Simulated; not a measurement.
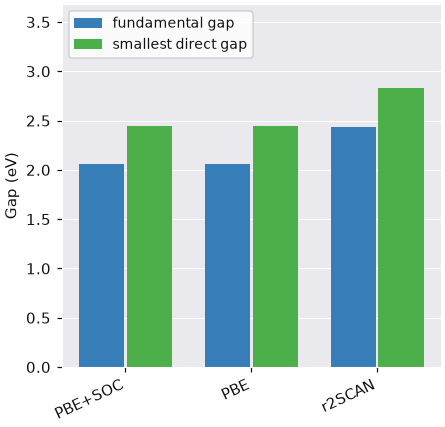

Gaps of BaCaTi₂O₆, space group Pmm2 (No. 25), 10 atoms in the cell, at several levels of theory on one cell (plane waves and PAW; edges over the mesh and the special points).

Question: How does the gap depend on the level, and does its kind change?

Answer: In rising order: PBE+SOC 2.06 eV, PBE 2.06 eV and r2SCAN 2.44 eV. It is indirect at every level.

Run times: 3 timed runs behind this took 28 to 35 s of wall time each, on 2 threads of AMD EPYC 7R13 (Zen 3), plus one NVIDIA H100 GPU for one of the runs. Shared hosts; development build.
